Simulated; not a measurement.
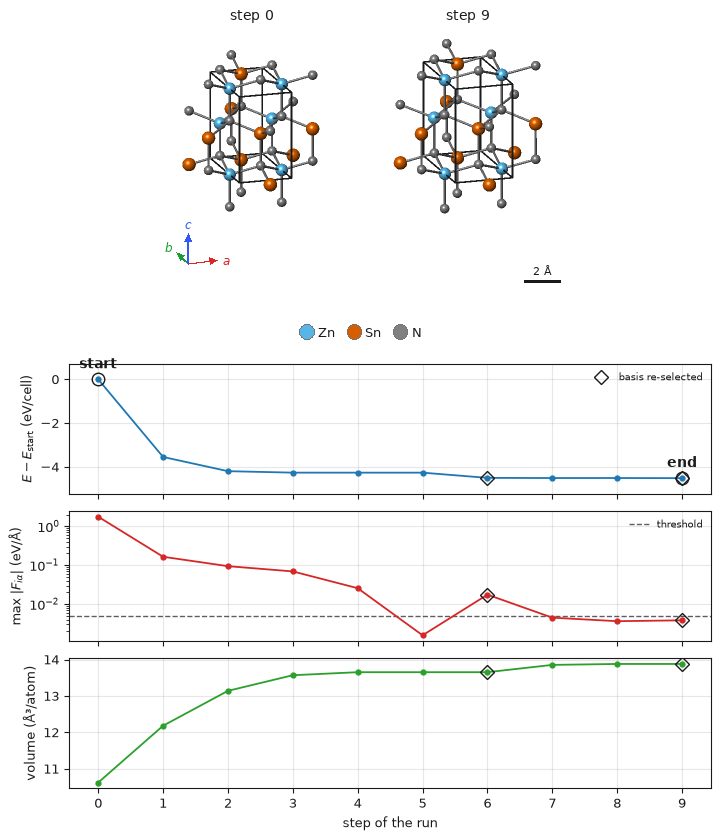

First and last geometry of a relaxation of a crystal of ZnSnN₂ (a generated structure, set up in Pmc2_1), with the history of the run. A ball-and-stick model of the cell of the calculation, seen slightly off an axis.

Level of theory: DFT, PBE, plane waves, PAW. Set-up: plane-wave cutoff 420 eV; k-point mesh 8 × 4 × 4; occupations fermi dirac; smearing width 0.02 eV; no spin polarisation; cell and atoms relaxed; force threshold 0.005 eV/Å.

Q: Read the history and describe the run.

A: It converged. After 7 accepted moves (9 points after the start) the energy has fallen by 4.513 eV per cell of the calculation. The largest force component goes from 1.8 to 0.0038 eV/Å. Pressure: 69.74 GPa at the start and −0.01 GPa at the end. The SCF was repeated twice at an unchanged geometry on a basis and grid sized afresh for the cell, which shifted the energy by 0.238 eV per cell of the calculation at most. The largest moves relative to the cell, 0.036 Å, are those of N atoms. By element the largest moves are N 0.036 Å, Sn 0.028 Å, Zn 0.011 Å. The drawn cell changes as follows: a 3.109 → 3.407 Å (+9.6 %), b 5.385 → 5.886 Å (+9.3 %), c 5.077 → 5.537 Å (+9.1 %); the volume changes by +30.6 %. Some distances before and after: N–Sn 1.904 → 2.099 Å, N–Zn 1.904 → 2.072 Å. The space group stays Pmc2_1 (No. 26). The run took 70 s on 2 threads of AMD EPYC 7R13 Processor (Zen 3), with other jobs on the host, peak memory 0.61 GiB.
